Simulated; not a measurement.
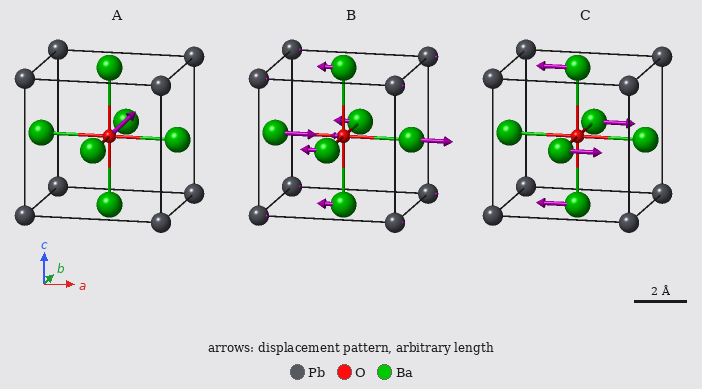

Modes of a crystal of Ba3PbO (a generated structure) at a fixed volume, space group Pm-3m (No. 221), at the zone centre (one member of each degenerate set). The purple arrows give the relative displacements of the atoms. The picture is a ball-and-stick view of the cell of the calculation, seen slightly off an axis.

Level of theory: DFT PBE+D3(BJ), scalar-relativistic, plane waves, PAW.

The frequencies depend somewhat on the k-mesh and the smearing.

Question: Give the symmetry species and the selection rules of each.

Answer: A is T₁u, infrared-active by symmetry (162 cm⁻¹). B is T₁u, infrared-active by symmetry (111 cm⁻¹). C is T₂u, silent by symmetry (neither infrared- nor Raman-active) (48 cm⁻¹). The crystal has a centre of inversion, so no mode is both. In a metal the free carriers screen the infrared response.

Timing: the PBE+D3(BJ) phonon run behind this took 97 s of wall time on 2 threads of Intel Xeon 6975P-C (Granite Rapids), with a peak memory of 2.8 GiB. The host was shared with other jobs. The program was a development build.
